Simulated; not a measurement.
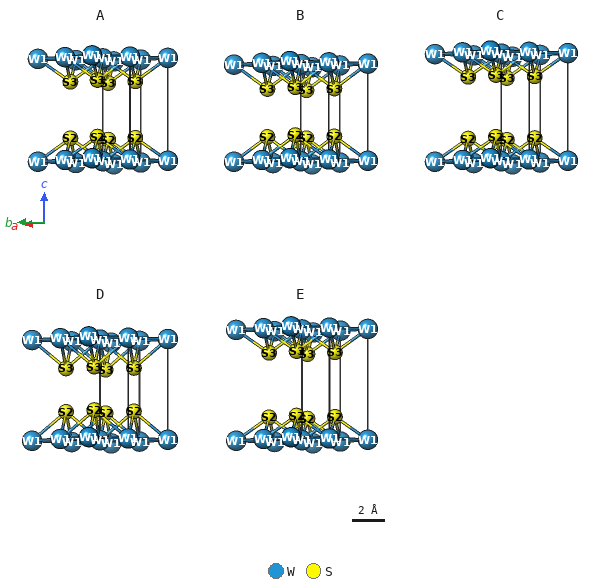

5 geometries from one relaxation of solid WS2 (a generated structure, set up in P4/mmm) (coarse preliminary run), in shuffled order. The picture is a ball-and-stick view of the cell of the calculation, repeated 2 × 2 × 1 with one cell outlined, seen from a free direction.

The calculation used DFT PBE, scalar-relativistic, plane waves, PAW. (plane-wave cutoff 420 eV; k-point mesh 6 × 6 × 4; occupations gaussian; smearing width 0.1 eV; no spin polarisation; cell and atoms relaxed; force threshold 0.04 eV/Å; at most 70 steps)

### Put them in the order of the run, from the start to the converged end.

D, B, A, C, E. They are steps 0, 1, 3, 4, 8, at +678 meV per atom, +121 meV per atom, +17.6 meV per atom, +5.4 meV per atom relative to the last. Over 7 accepted moves (8 points after the start) the energy falls by 678 meV per atom. Largest force component: 4.3 eV/Å at the start, 0.0088 eV/Å at the end. The pressure goes from −18.34 to 0.21 GPa. At 1 point the geometry stayed and the basis and grid were re-selected for the new cell (energy shift of 0.3 meV per atom at most each time). The largest moves relative to the cell, 0.52 Å, are those of S2 and S3. S3 goes along +c. W stays in place. Cell: a = b 3.051 → 2.960 Å (−3.0 %), c 6.324 → 6.958 Å (+10.0 %). Volume +3.6 %. Some distances before and after: S2–S3 2.728 → 4.046 Å, S2–S3 (another image) 3.596 → 2.912 Å, W1–S2 2.808 → 2.549 Å, W1–W1 3.051 → 2.960 Å. Among the angles between lasting bonds that change: W1–S3–W1 100.4° → 110.4°, W1–S3–W1 65.8° → 71.0°. The space group stays P4/mmm (No. 123). The run took 20 s on 1 thread of Arm Neoverse V1, on a shared host, peak memory 0.34 GiB.
